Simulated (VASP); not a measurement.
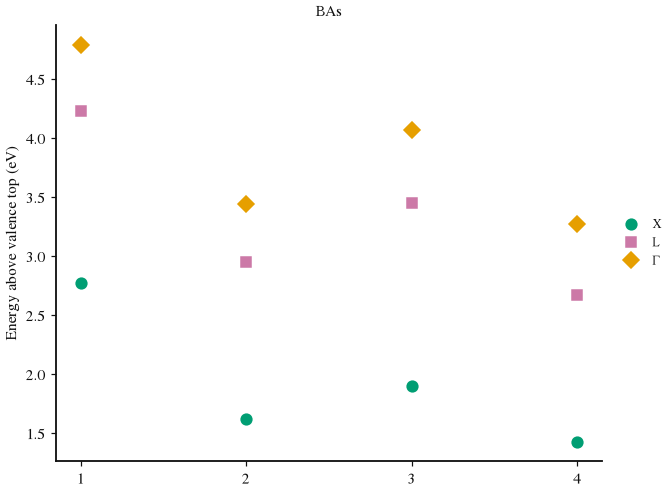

Lowest conduction level at each named k point, counted from the valence-band top at Γ, by several methods on one cell of zincblende BAs, space group F-43m, 2 atoms in the primitive cell, relaxed with r2SCAN; cubic a = 4.784 Å. All runs are without spin-orbit coupling and carry no moments. The smallest gap lies off these points.

Q: Which column is which method? They are r2SCAN, PBE0, PBE and G0W0@PBE.

A: 1 is PBE0; 2 is r2SCAN; 3 is G0W0@PBE; 4 is PBE.

| method | program | X (eV) | L (eV) | Γ (eV) |
| --- | --- | --- | --- | --- |
| PBE | VASP | 1.43 | 2.67 | 3.27 |
| r2SCAN | VASP | 1.62 | 2.95 | 3.44 |
| G0W0@PBE | VASP | 1.90 | 3.45 | 4.07 |
| PBE0 | VASP | 2.77 | 4.23 | 4.79 |

Q: Does G0W0@PBE shift these levels rigidly from PBE?

A: The shifts are +0.47 eV at X, +0.78 eV at L and +0.80 eV at Γ: a spread of 0.33 eV on a mean of 0.68 eV, so one shift doesn't describe them. Over all 16 corrected points, named or not, the shifts from that run's own start go from +0.47 to +0.90 eV.

Settings. PBE: VASP PAW recommended PBE set, 10×10×10 k mesh, 520 eV cutoff, Fermi-Dirac smearing of 0.02 eV (VASP 6.6.1). r2SCAN: VASP PAW recommended PBE set, 10×10×10 k mesh, 520 eV cutoff, Gaussian smearing of 0.01 eV (VASP). G0W0@PBE: PBE, VASP PAW GW set, 6×6×6 k mesh, 500 eV cutoff, Gaussian smearing of 0.01 eV (VASP), G0W0 with empty bands 81, screening cutoff 120 eV and frequency points 64. PBE0: VASP PAW recommended PBE set, 6×6×6 k mesh, 520 eV cutoff, Gaussian smearing of 0.01 eV (VASP 6.6.1).

These are four of the 7 methods that were run on this cell. Spin-orbit coupling is left out, which matters for As. LDA, GGA and most meta-GGA functionals understate gaps. r2SCAN and PBE0: the PAW data sets were made with another functional. G0W0@PBE: the k mesh is thin for GW. PBE0: the k mesh is thin for exact exchange. Over all k points computed the smallest gap is 1.18 eV in PBE, 1.37 eV in r2SCAN, 1.85 eV in G0W0@PBE and 2.53 eV in PBE0, from the valence top at Γ to the conduction bottom at a point off the named ones. The GW values are at finite bands, cutoffs and mesh, short of the basis limit.

Run time: one of the runs behind this, the PBE0 single point (2 atoms in its input), took 6 min of wall time on one MPI rank of Intel Xeon Platinum 8488C. Command: `mpirun -np 1 vasp_std`. The host was shared with other jobs, which can slow a run.
